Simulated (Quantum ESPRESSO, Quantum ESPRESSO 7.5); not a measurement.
## Si(111), Cl on both faces, 5 bilayers against a metal electrode: a series in the charge of the slab

What law, if any, do the results for Si(111), Cl on both faces, 5 bilayers against a metal electrode follow against the charge of the slab?

Method: plane-wave DFT, PBE, GBRV ultrasoft pseudopotentials, in Quantum ESPRESSO 7.5.

## 1. The structure

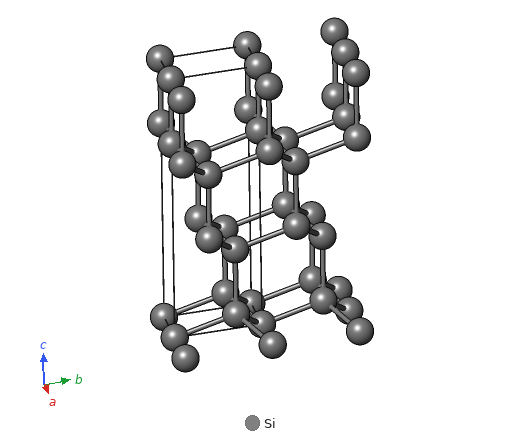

Start, viewed from the side, with the c axis up; silicon grey. 2×2×1 cells are drawn. Bonds to atoms that aren't drawn are left out. Some periodic images of atoms are drawn too.

Set-up: The slab is relaxed neutral, then held. ESM with bc3: vacuum below and a metal electrode about 6 Å above the top atoms. Fermi-Dirac smearing of 0.004 Ry and a dense mesh. Charges are set per cell from the starting area. The slabs take the lattice constants of the bulk relaxed by the same program.

Members 2, 3, 4.5, 6, 7 and 8 took the same steps and show in the table alone.

## 2. Relaxing cell and ions of the reference

The bulk crystal is relaxed in cell and atoms; the members are built on its lattice constants.

ref.vc.in reads:

```
&control
  prefix = 'ref.vc'
  outdir = './out'
  pseudo_dir = './pseudo'
  nstep = 40
  forc_conv_thr = 0.0003
  calculation = 'vc-relax'
/
&system
  ibrav = 0
  nat = 6
  ntyp = 1
  ecutwfc = 50
  ecutrho = 250
  occupations = 'smearing'
  smearing = 'fd'
  degauss = 0.002
/
&electrons
  conv_thr = 1e-09
  mixing_beta = 0.4
  electron_maxstep = 120
/
&ions
/
&cell
  press_conv_thr = 0.3
/
ATOMIC_SPECIES
  Si  28.0850  si_pbe_v1.uspp.F.UPF
CELL_PARAMETERS angstrom
  3.86787409309041 0.00000000000000 0.00000000000000
  -1.93393704654521 3.34967722325600 0.00000000000000
  0.00000000000000 0.00000000000000 9.47431791740176
ATOMIC_POSITIONS crystal
  Si  0.000000000000 0.000000000000 0.000000000000
  Si  0.333333333333 0.666666666667 0.083333333333
  Si  0.333333333333 0.666666666667 0.333333333333
  Si  0.666666666667 0.333333333333 0.416666666667
  Si  0.666666666667 0.333333333333 0.666666666667
  Si  0.000000000000 0.000000000000 0.750000000000
K_POINTS automatic
  7 7 3 0 0 0
```

Launch:

```bash
> OMP_NUM_THREADS=1 mpirun -n 4 pw.x -nk 4 -in ref.vc.in > ref.vc.out
```

Log:

```text
Program PWSCF v.7.5 starts
[citation notice left out]

     Parallel version (MPI & OpenMP), running on       4 processor cores
     Number of MPI processes:                 4
     Threads/MPI process:                     1

     MPI processes distributed on     1 nodes
[...]
Current dimensions of program PWSCF are:
     Max number of different atomic species (ntypx) = 10
     Max number of k-points (npk) =  40000
     Max angular momentum in pseudopotentials (lmaxx) =  4
     Found identity + (  0.3333 -0.3333  0.3333) symmetry
     This is a supercell, fractional translations are disabled
     Message from routine setup:
     using ibrav=0 with symmetry is DISCOURAGED, use correct ibrav instead

     K-points division:     npool     =       4
     Subspace diagonalization in iterative solution of the eigenvalue problem:
     a serial algorithm will be used

     G-vector sticks info
     --------------------
     sticks:   dense  smooth     PW     G-vecs:    dense   smooth      PW
     Sum         925     745    211                55459    39597    6145

     Using Slab Decomposition

     bravais-lattice index     =            0
     lattice parameter (alat)  =       7.3092  a.u.
     unit-cell volume          =     828.3614 (a.u.)^3
     number of atoms/cell      =            6
     number of atomic types    =            1
     number of electrons       =        24.00
     number of Kohn-Sham states=           16
     kinetic-energy cutoff     =      50.0000  Ry
     charge density cutoff     =     250.0000  Ry
     scf convergence threshold =      1.0E-09
     mixing beta               =       0.4000
     number of iterations used =            8  plain     mixing
     energy convergence thresh.=      1.0E-04
     force convergence thresh. =      3.0E-04
     press convergence thresh. =      3.0E-01
     Exchange-correlation= SLA  PW   PBE  PBE
                           (   1   4   3   4   0   0   0)
     nstep                     =           40

     celldm(1)=   7.309223  celldm(2)=   0.000000  celldm(3)=   0.000000
     celldm(4)=   0.000000  celldm(5)=   0.000000  celldm(6)=   0.000000

     crystal axes: (cart. coord. in units of alat)
               a(1) = (   1.000000   0.000000   0.000000 )
               a(2) = (  -0.500000   0.866025   0.000000 )
               a(3) = (   0.000000   0.000000   2.449490 )

     reciprocal axes: (cart. coord. in units 2 pi/alat)
               b(1) = (  1.000000  0.577350 -0.000000 )
               b(2) = (  0.000000  1.154701  0.000000 )
               b(3) = (  0.000000 -0.000000  0.408248 )

     PseudoPot. # 1 for Si read from file:
     ./pseudo/si_pbe_v1.uspp.F.UPF
     Pseudo is Ultrasoft + core correction, Zval =  4.0
     Generated by new atomic code, or converted to UPF format
     Using radial grid of  899 points,  6 beta functions with:
                l(1) =   0
                l(2) =   0
                l(3) =   1
                l(4) =   1
                l(5) =   2
                l(6) =   2
     Q(r) pseudized with  8 coefficients,  rinner =    0.900   0.900   0.900
                                                       0.900   0.900

     atomic species   valence    mass     pseudopotential
     Si                4.00    28.08500     Si( 1.00)

      6 Sym. Ops. (no inversion) found

   Cartesian axes

     site n.     atom                  positions (alat units)
         1        Si     tau(   1) = (   0.0000000   0.0000000   0.0000000  )
         2        Si     tau(   2) = (  -0.0000000   0.5773503   0.2041241  )
         3        Si     tau(   3) = (  -0.0000000   0.5773503   0.8164966  )
         4        Si     tau(   4) = (   0.5000000   0.2886751   1.0206207  )
         5        Si     tau(   5) = (   0.5000000   0.2886751   1.6329932  )
         6        Si     tau(   6) = (   0.0000000   0.0000000   1.8371173  )

     number of k points=    20  Fermi-Dirac smearing, width (Ry)=  0.0020
                       cart. coord. in units 2pi/alat
        k(    1) = (   0.0000000   0.0000000   0.0000000), wk =   0.0136054
        k(    2) = (   0.0000000   0.0000000   0.1360828), wk =   0.0272109
        k(    3) = (   0.0000000   0.1649572   0.0000000), wk =   0.0816327
        k(    4) = (   0.0000000   0.1649572   0.1360828), wk =   0.0816327
        k(    5) = (   0.0000000   0.3299144   0.0000000), wk =   0.0816327
        k(    6) = (   0.0000000   0.3299144   0.1360828), wk =   0.0816327
        k(    7) = (   0.0000000   0.4948717   0.0000000), wk =   0.0816327
        k(    8) = (   0.0000000   0.4948717   0.1360828), wk =   0.0816327
        k(    9) = (   0.1428571   0.2474358   0.0000000), wk =   0.0816327
        k(   10) = (   0.1428571   0.2474358   0.1360828), wk =   0.1632653
[...]
k(   20) = (  -0.1428571  -0.4123930   0.1360828), wk =   0.1632653

     Dense  grid:    55459 G-vectors     FFT dimensions: (  40,  40,  96)

     Smooth grid:    39597 G-vectors     FFT dimensions: (  36,  36,  81)

     Estimated max dynamical RAM per process >      94.60 MB

     Estimated total dynamical RAM >     337.78 MB

     Initial potential from superposition of free atoms

     starting charge      23.9960, renormalised to      24.0000
     Starting wfcs are   24 randomized atomic wfcs

     total cpu time spent up to now is        1.0 secs

     per-process dynamical memory:    49.5 Mb

     Self-consistent Calculation

     iteration #  1     ecut=    50.00 Ry     beta= 0.40
     Davidson diagonalization with overlap
     ethr =  1.00E-02,  avg # of iterations =  3.0

     Threshold (ethr) on eigenvalues was too large:
     Diagonalizing with lowered threshold

     Davidson diagonalization with overlap
     ethr =  6.29E-04,  avg # of iterations =  1.4

     total cpu time spent up to now is        2.9 secs

     total energy              =     -57.58377311 Ry
     estimated scf accuracy    <       0.16128790 Ry

     iteration #  2     ecut=    50.00 Ry     beta= 0.40
[...]
total energy              =     -57.57652285 Ry
     estimated scf accuracy    <       0.04737404 Ry

     iteration #  3     ecut=    50.00 Ry     beta= 0.40
[...]
total energy              =     -57.57907452 Ry
     estimated scf accuracy    <       0.00067857 Ry

     iteration #  4     ecut=    50.00 Ry     beta= 0.40
[...]
total energy              =     -57.57943090 Ry
     estimated scf accuracy    <       0.00001943 Ry

[...]
NEW-OLD atomic charge density approx. for the potential
     New effective cutoffs (rho, wfc):  250.02   50.05

     total cpu time spent up to now is       19.2 secs

     per-process dynamical memory:    52.9 Mb

     Self-consistent Calculation

     iteration #  1     ecut=    50.00 Ry     beta= 0.40
     Davidson diagonalization with overlap
     ethr =  1.00E-06,  avg # of iterations =  1.9

     Threshold (ethr) on eigenvalues was too large:
     Diagonalizing with lowered threshold

     Davidson diagonalization with overlap
     ethr =  2.70E-10,  avg # of iterations =  3.8

     total cpu time spent up to now is       21.2 secs

     total energy              =     -57.57945401 Ry
     estimated scf accuracy    <       0.00000007 Ry

[...]
iteration #  7     ecut=    50.00 Ry     beta= 0.40
[...]
End of self-consistent calculation

[...]
the Fermi energy is     6.3326 ev

!    total energy              =     -57.57945401 Ry
     estimated scf accuracy    <          2.8E-12 Ry
     smearing contrib. (-TS)   =      -0.00000001 Ry
     internal energy E=F+TS    =     -57.57945401 Ry

     The total energy is F=E-TS. E is the sum of the following terms:
     one-electron contribution =      14.85301611 Ry
     hartree contribution      =       3.40456695 Ry
     xc contribution           =     -25.79112762 Ry
     ewald contribution        =     -50.04590944 Ry

     convergence has been achieved in   7 iterations

     Forces acting on atoms (cartesian axes, Ry/au):

     atom    1 type  1   force =     0.00000000    0.00000000    0.00010799
     atom    2 type  1   force =    -0.00000000    0.00000000   -0.00010821
     atom    3 type  1   force =     0.00000000    0.00000000    0.00010781
     atom    4 type  1   force =    -0.00000000   -0.00000000   -0.00010865
     atom    5 type  1   force =     0.00000000   -0.00000000    0.00010872
     atom    6 type  1   force =    -0.00000000    0.00000000   -0.00010765

     Total force =     0.000265     Total SCF correction =     0.000001

     Computing stress (Cartesian axis) and pressure

          total   stress  (Ry/bohr**3)                   (kbar)     P=       -0.12
   0.00000031   0.00000000  -0.00000000            0.05        0.00       -0.00
   0.00000000   0.00000031  -0.00000000            0.00        0.05       -0.00
  -0.00000000  -0.00000000  -0.00000297           -0.00       -0.00       -0.44

     Energy error            =      1.8E-06 Ry
     Gradient error          =      1.1E-04 Ry/Bohr
     Cell gradient error     =      4.4E-01 kbar

     number of scf cycles    =   3
     number of bfgs steps    =   2

     enthalpy           old  =     -57.5794522479 Ry
     enthalpy           new  =     -57.5794540118 Ry

     CASE: enthalpy          _new < enthalpy          _old

     new trust radius        =       0.0012369169 bohr
     new conv_thr            =            1.0E-11 Ry

     new unit-cell volume =    827.28006 a.u.^3 (   122.59026 Ang^3 )
     density =      2.28254 g/cm^3

CELL_PARAMETERS (angstrom)
   3.866999056  -0.000000000  -0.000000000
  -1.933499528   3.348919419  -0.000000000
  -0.000000000  -0.000000000   9.466233040

ATOMIC_POSITIONS (crystal)
Si               0.0000000000        0.0000000000        0.0000322696
Si               0.3333333333        0.6666666667        0.0833011075
Si               0.3333333333        0.6666666667        0.3333657195
Si               0.6666666667        0.3333333333        0.4166344705
Si               0.6666666667        0.3333333333        0.6666988484
Si               0.0000000000        0.0000000000        0.7499675845

[...]
NEW-OLD atomic charge density approx. for the potential
     New effective cutoffs (rho, wfc):  250.10   50.07

     total cpu time spent up to now is       28.2 secs

     per-process dynamical memory:    52.9 Mb

[...]
!    total energy              =     -57.57945441 Ry
[...]
Total force =     0.000159     Total SCF correction =     0.000001
[...]
Self-consistent Calculation

     iteration #  1     ecut=    50.00 Ry     beta= 0.40
     Davidson diagonalization with overlap
     c_bands:  2 eigenvalues not converged
     ethr =  1.00E-06,  avg # of iterations = 17.4

     total cpu time spent up to now is       39.7 secs

     total energy              =     -57.58438617 Ry
     estimated scf accuracy    <       0.16494077 Ry

[...]
iteration # 11     ecut=    50.00 Ry     beta= 0.40
[...]
End of self-consistent calculation

          k = 0.0000 0.0000 0.0000 (  4907 PWs)   bands (ev):

    -5.8369  -4.4851  -4.4851   0.7135   0.7135   4.9954   4.9954   4.9954
     4.9954   5.9811   5.9811   5.9874   7.6699   7.6699   8.5387   8.5444

          k = 0.0000 0.0000 0.1362 (  4978 PWs)   bands (ev):

    -5.6781  -5.2118  -3.7125  -0.6551   2.5965   4.6479   4.8209   4.8209
     5.3300   5.3300   5.7480   5.7480   7.4694   8.0424   8.4685   8.8818

          k = 0.0000 0.1650 0.0000 (  4938 PWs)   bands (ev):

    -5.6042  -4.2616  -4.2544   0.7582   0.7722   3.3716   3.9751   4.3260
     4.3267   5.0045   5.4629   5.6652   8.1344   8.4904   8.5816   8.8246

          k = 0.0000 0.1650 0.1362 (  4937 PWs)   bands (ev):

    -5.4474  -4.9799  -3.4852  -0.5528   2.5101   3.3241   3.6260   4.5282
     4.5394   4.5896   5.0037   5.7241   8.0158   8.2627   8.5774   8.9887

          k = 0.0000 0.3300 0.0000 (  4926 PWs)   bands (ev):

    -4.9251  -3.6545  -3.5671   0.2761   0.3504   2.0230   2.2362   2.9301
     3.6274   4.5646   4.7364   4.8255   7.2239   8.3049   8.3507   8.6986

          k = 0.0000 0.3300 0.1362 (  4934 PWs)   bands (ev):

    -4.7847  -4.2917  -2.8670  -0.5632   1.3882   1.5287   1.8029   3.7565
     3.7918   4.0544   5.0310   5.1594   6.9203   7.7426   7.8278   8.4371

[...]
the Fermi energy is     6.3348 ev

!    total energy              =     -57.57945407 Ry
     estimated scf accuracy    <          2.4E-12 Ry
     smearing contrib. (-TS)   =      -0.00000001 Ry
     internal energy E=F+TS    =     -57.57945406 Ry

     The total energy is F=E-TS. E is the sum of the following terms:
     one-electron contribution =      14.85874052 Ry
     hartree contribution      =       3.40390231 Ry
     xc contribution           =     -25.79200910 Ry
     ewald contribution        =     -50.05008779 Ry

     convergence has been achieved in  11 iterations

     Forces acting on atoms (cartesian axes, Ry/au):

     atom    1 type  1   force =     0.00000000    0.00000000    0.00006479
     atom    2 type  1   force =    -0.00000000   -0.00000000   -0.00006503
     atom    3 type  1   force =     0.00000000    0.00000000    0.00006453
     atom    4 type  1   force =    -0.00000000   -0.00000000   -0.00006552
     atom    5 type  1   force =     0.00000000   -0.00000000    0.00006560
     atom    6 type  1   force =    -0.00000000    0.00000000   -0.00006436

     Total force =     0.000159     Total SCF correction =     0.000002

     Computing stress (Cartesian axis) and pressure

          total   stress  (Ry/bohr**3)                   (kbar)     P=        0.11
   0.00000128   0.00000000   0.00000000            0.19        0.00        0.00
   0.00000000   0.00000128   0.00000000            0.00        0.19        0.00
   0.00000000   0.00000000  -0.00000037            0.00        0.00       -0.05

[...]
=------------------------------------------------------------------------------=
   JOB DONE.
=------------------------------------------------------------------------------=
```

Elapsed: 52 s, on 4 MPI ranks of Arm Neoverse V1, shared host; peak memory 0.45 GiB; 3.4 min of CPU time.

Little changed from the start: no atom moved by 0.005 Å and no cell edge by 0.1 %.

 The last row is no step: it is a fresh SCF in the final cell with a new plane-wave basis, +0 meV from the row before.

This step gave:

| Item | Value |
| --- | --- |
| free energy | -783.4084 eV |
| Fermi energy | 6.335 eV |

[end of part 1 of 4]

[Logs are printed without paths, hosts, clocks, repeated set-up lines and the standing remarks that a program may print on its own settings, such as how far it seeks lower states.]

[Hosts, paths, dates, database ids (printed as entryN), source tags and the programs' standing remarks are cut or masked in the printed files.]

[Maps of the electrostatic potential energy from the unnamed code leave out the sawtooth potential of an applied field or a dipole correction, so their vacuum need not be flat; planar profiles and work functions include it.]
